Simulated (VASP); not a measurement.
System: BeS, space group Fm-3m, 2 atoms in the cell, rocksalt type.

```yaml
crystal:
  lattice:
    - [0.00000, 2.31730, 2.31730]
    - [2.31730, 0.00000, 2.31730]
    - [2.31730, 2.31730, 0.00000]
  atoms:
    - { symbol: Be, position: [0.00000, 0.00000, 0.00000] }
    - { symbol: S, position: [0.50000, 0.50000, 0.50000] }
```

Computed with VASP: G0W0 on PBE, plane waves, PAW, 6×6×6 k mesh, 500 eV cutoff, Gaussian smearing of 0.01 eV.

What do the quasiparticle corrections do to the gap?

The gap on the mesh goes from 1.10 eV in PBE to 1.97 eV, an opening of 0.87 eV. The valence top moves by −0.57 eV and the conduction bottom by +0.30 eV. A rigid shift does only roughly: within 3 eV of the edges the corrections spread by 0.2 eV among the filled and 0.2 eV among the empty levels.

These values hold for 74 empty bands and a screening cutoff of 120 eV on this mesh, not for the basis limit.

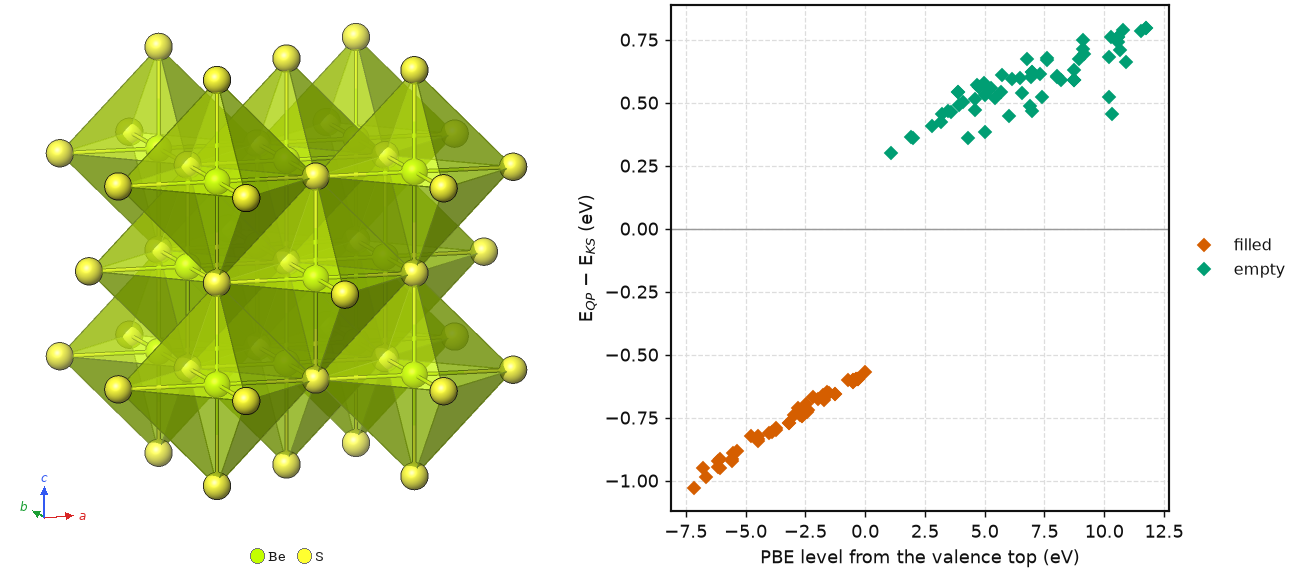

Quasiparticle corrections against the Kohn-Sham levels, at the k points for which they were computed. The structure is drawn too.
